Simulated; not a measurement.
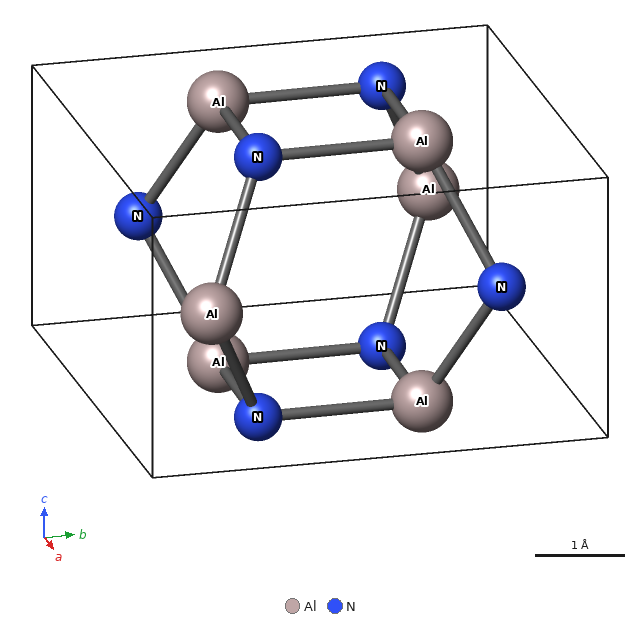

Phonons of crystalline AlN (a generated structure), space group P4₂/mnm (No. 136), at the zone centre. A ball-and-stick model of the cell of the calculation, seen from a free direction.

Theory: DFT PBE, scalar-relativistic, plane waves, PAW. Settings: plane-wave cutoff 420 eV; k-point mesh 4 × 4 × 8; occupations fixed; no spin polarisation.

Frequencies are those without the non-analytic (LO–TO) term.

**Give the spectrum at this point.**

The calculation's cell holds 8 atoms, so there are 21 optical modes, in 15 levels when close ones are counted together. No level is unstable.

```json
{"level": "1", "symmetry": "B₁g", "frequency (cm⁻¹)": "147", "activity": "Raman-active"}
{"level": "2", "symmetry": "E_g", "frequency (cm⁻¹)": "212", "activity": "Raman-active"}
{"level": "3", "symmetry": "B₁u", "frequency (cm⁻¹)": "335", "activity": "silent"}
{"level": "4", "symmetry": "A₁g", "frequency (cm⁻¹)": "394", "activity": "Raman-active"}
{"level": "5", "symmetry": "A₂g", "frequency (cm⁻¹)": "396", "activity": "silent"}
{"level": "6", "symmetry": "B₁g", "frequency (cm⁻¹)": "458", "activity": "Raman-active"}
{"level": "7", "symmetry": "E_u", "frequency (cm⁻¹)": "464", "activity": "infrared-active"}
{"level": "8", "symmetry": "B₂g", "frequency (cm⁻¹)": "565", "activity": "Raman-active"}
{"level": "9", "symmetry": "E_u", "frequency (cm⁻¹)": "577", "activity": "infrared-active"}
{"level": "10", "symmetry": "A₂g", "frequency (cm⁻¹)": "607", "activity": "silent"}
{"level": "11", "symmetry": "4-fold", "frequency (cm⁻¹)": "680", "activity": "not assigned"}
{"level": "12", "symmetry": "B₁u", "frequency (cm⁻¹)": "697", "activity": "silent"}
{"level": "13", "symmetry": "A₂u", "frequency (cm⁻¹)": "706", "activity": "infrared-active"}
{"level": "14", "symmetry": "A₁g", "frequency (cm⁻¹)": "734", "activity": "Raman-active"}
{"level": "15", "symmetry": "B₂g", "frequency (cm⁻¹)": "795", "activity": "Raman-active"}
```

The modes drawn as arrows (one member of each degenerate set), 6 of the levels:

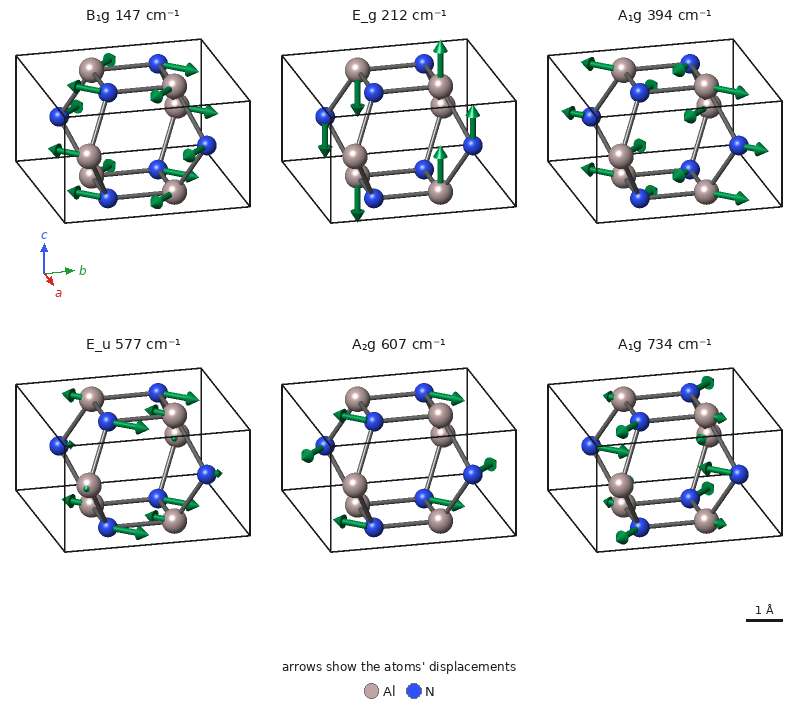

The PBE phonon run behind this needed 43 s (wall time) on 4 threads of Arm Neoverse V2, with a peak memory of 0.87 GiB. Command: `dft run input.yaml --threads 4 --pin off --max-ram 8192MiB --backend cpu --events-out ev --progress --plain --runs-dir out`. The host was shared, so the time is rough. The program was a development build.
